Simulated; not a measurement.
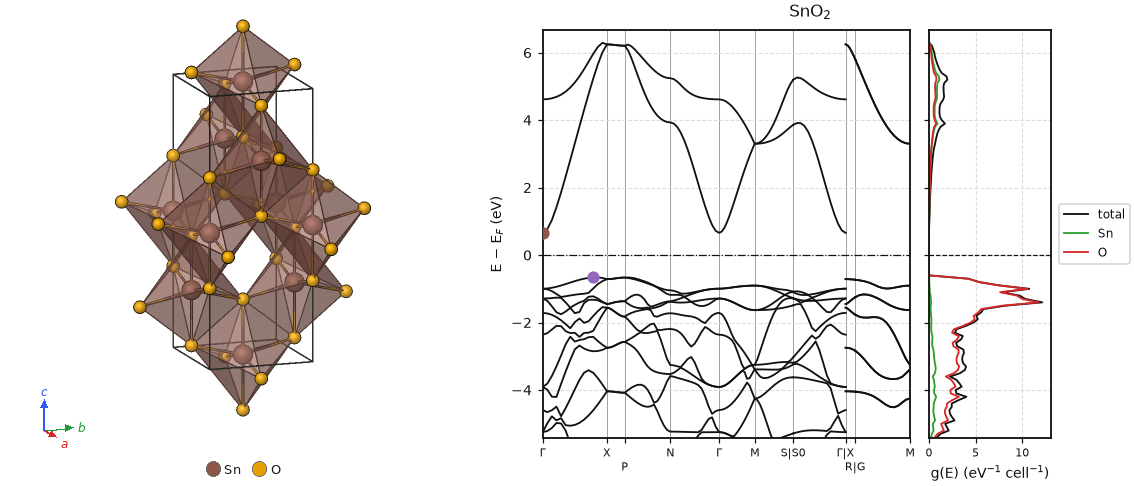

Describe the figure.

Band structure and density of states of SnO₂, space group I4_1/amd, 6 atoms in the cell, beside the structure. Computed with an electronic-structure code: DFT PBE, scalar-relativistic, plane waves, PAW, no spin polarisation, 10×10×10 k mesh, 420 eV cutoff, Gaussian smearing of 0.02 eV. Energies are counted from the Fermi level. The partial curves are projected on Löwdin-orthogonalised atomic shells.

A semiconductor. The gap along this path is 1.32 eV and indirect, from the valence-band top between Γ and X to the conduction-band bottom at Γ; the smallest direct gap is 1.66 eV, at Γ. The top valence band spans 0.5 eV and the lowest conduction band 5.6 eV. The direct gaps are 4.20 eV at M, 4.98 eV at N and 6.87 eV at P. By projected weight, the top eV of the valence band is O almost alone.

Timing: the PBE single point behind this (6 atoms in its input) took 4.3 min of wall time on one thread of Intel Xeon at 2.5 GHz (Skylake/Cascade Lake), with a peak memory of 0.81 GiB. The host was shared with other jobs. The program was a development build.
